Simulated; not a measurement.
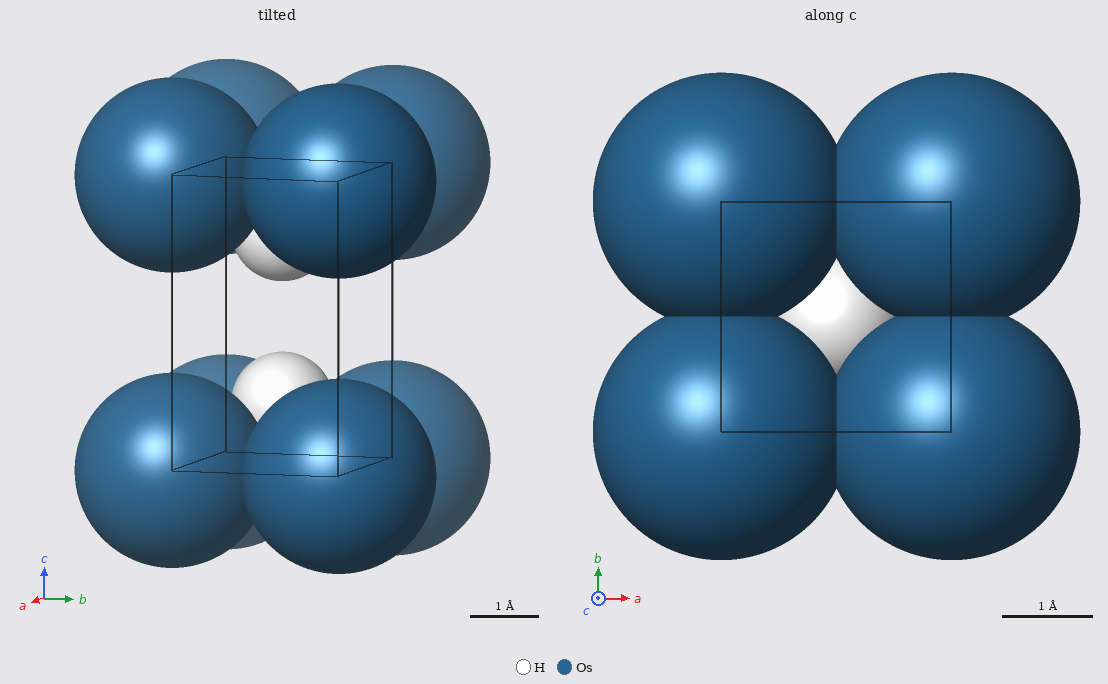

The structure above is drawn in space-filling style and viewed slightly off an axis and along the c axis. The parallelepiped is the conventional unit cell. Cell: a = 2.58 Å, b = 2.58 Å, c = 4.39 Å, α = 90.00°, β = 90.00°, γ = 90.00°.

The structure comes from a structure type filled with these elements by a generator (whether the compound takes this form wasn't checked). Earlier steps of the study may have refined or changed the cell and positions. An electronic-structure calculation with the program was run on it.

### What is this?

Its composition is H$_{2}$Os. It takes space group P4/mmm (No. 123) on a primitive tetragonal lattice. In the cell are 2 H, 1 Os, which makes 1 formula unit. Each H atom is coordinated by four Os at about 2.0 Å. Each Os is bonded to eight H and four Os (about 2.0 Å to H, 2.6 Å to Os).

Calculation details: DFT PBE, scalar-relativistic, plane waves, PAW; E_cut = 420 eV, an 18×18×10 grid in reciprocal space, Gaussian smearing of 0.1 eV, no spin polarisation.

### What is the electronic character?

No gap: in this calculation bands cross the Fermi level.

### Predict the Bader charges.

H -0.07 e; Os +0.14 e.

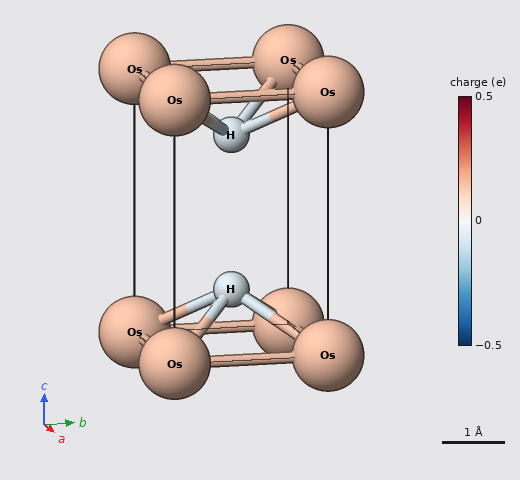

The atoms coloured by those charges. The run's cell of 3 atoms is drawn.

### Can this geometry be taken as optimised?

Yes. All forces vanish to within 0.01 eV/Å. The pressure is 0.0 GPa, close to zero.

The PBE single point behind this (3 atoms in its input) took 34 s on one thread of Arm Neoverse V2, with a peak memory of 0.41 GiB. Command: `dft run input.yaml --threads 1 --pin off --max-ram 2560MiB --backend cpu --events-out ev --progress --plain --runs-dir out`. The host was shared, and the program was a development build.
